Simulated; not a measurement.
```yaml
crystal:
  lattice:
    - [3.70212, 0.00000, 0.00000]
    - [0.00000, 3.70212, 0.00000]
    - [0.00000, 0.00000, 32.27730]
  atoms:
    - { symbol: Na, position: [0.00000, 0.00000, 0.27883] }
    - { symbol: I, position: [0.50000, 0.50000, 0.34416] }
    - { symbol: I, position: [0.50000, 0.50000, 0.21350] }
```

A structure generated by program, which may or may not match a known phase; computed without spin polarisation.

Method: DFT PBE, scalar-relativistic, plane waves, PAW.

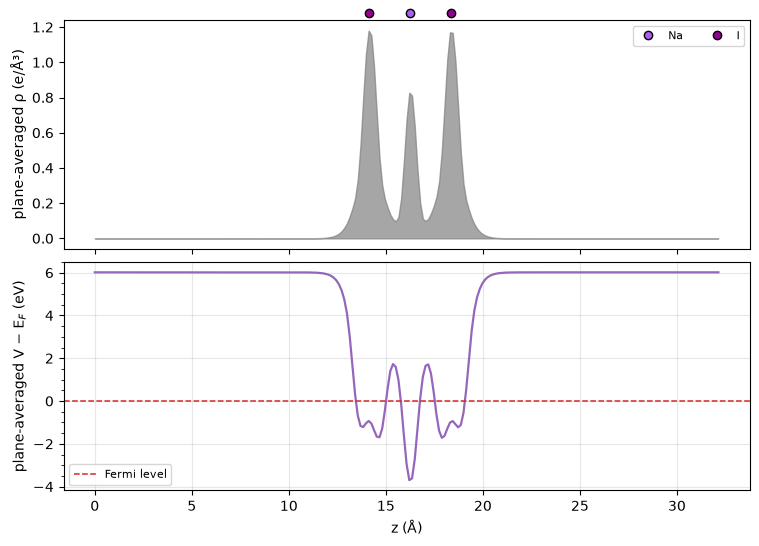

NaI2. Plane average of the electrostatic potential (local pseudopotential plus Hartree) felt by an electron and of the valence charge density (pseudo) across the slab. Circles mark the heights of the atoms.

The density is the valence pseudo-density of a PAW calculation; it isn't the true density close to the nuclei.

**Read off the work function of this surface.**

The potential is flat in the vacuum, 6.01 eV above the Fermi level; this is the work function, the same on both faces.

**How thick is the slab, and how wide the vacuum?**

The outermost nuclei are 4.2 Å apart, in 3 atomic planes; the rest of the cell's height, 28.1 Å, is vacuum.

The PBE cell relaxation behind this (3 atoms in its input) needed 5 min of wall time on one thread of Arm Neoverse N1, with a peak memory of 0.67 GiB. Launch command: `dft run input.yaml --threads 1 --pin off --max-ram 2048MiB --backend cpu --events-out ev --progress --plain --runs-dir out`. The host was shared, and the program was a development build.
